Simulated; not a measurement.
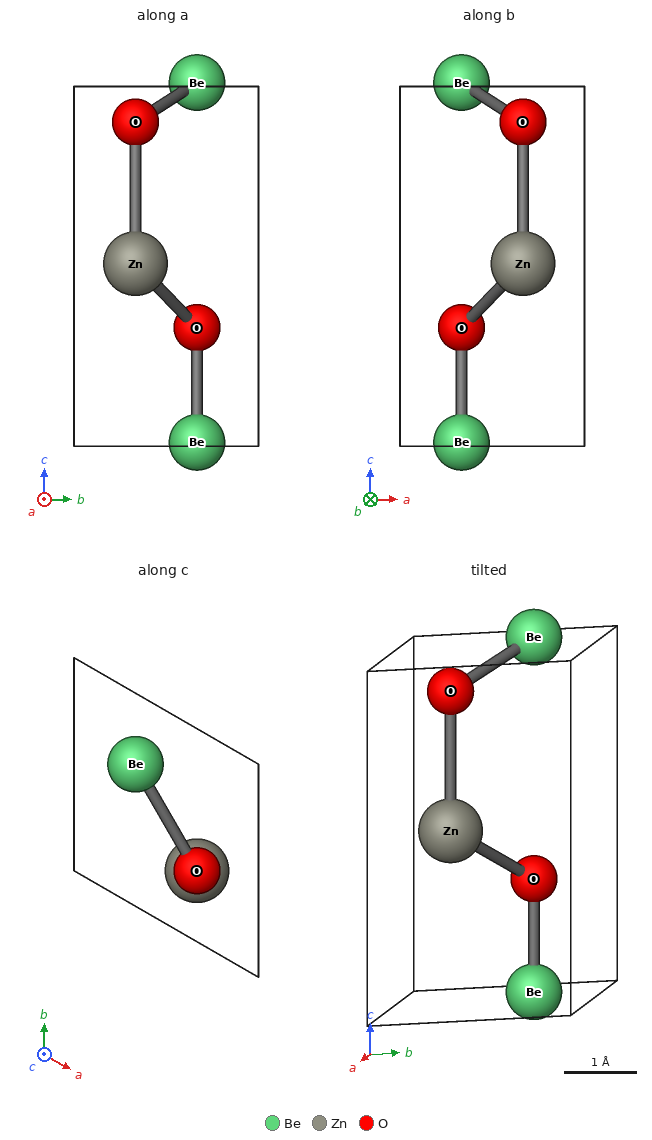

Shown here is a ball-and-stick view of the crystal, taken along the a axis, along the b axis, along the c axis and slightly off an axis. The outline marks the conventional unit cell.

Lattice parameters: a = 2.995 Å, b = 2.995 Å, c = 5.059 Å, α = 90.00°, β = 90.00°, γ = 120.00°. Put a along x and b in the xy plane.

From the views, write a POSCAR file, with free fractional coordinates to two decimals.

```
Be Zn O
1.0
     2.995    0.000    0.000
    -1.498    2.594    0.000
     0.000    0.000    5.059
Be Zn O
1 1 2
Direct
  0.3333 0.6667 0.01
  0.6667 0.3333 0.51
  0.3333 0.6667 0.33
  0.6667 0.3333 0.90
```

The cell started as a structure type filled with these elements by a generator (whether the compound takes this form wasn't checked). The cell was then strained or its atoms displaced on purpose. It went into a calculation with the program.

At this level of theory the cell isn't at rest (stretched, at -4 GPa), so its distances can differ from those at equilibrium, the more so the softer the solid.

The PBE single point behind this (4 atoms in its input) needed 2.4 s (wall time) on 4 threads (processor not recorded). The program was a development build.
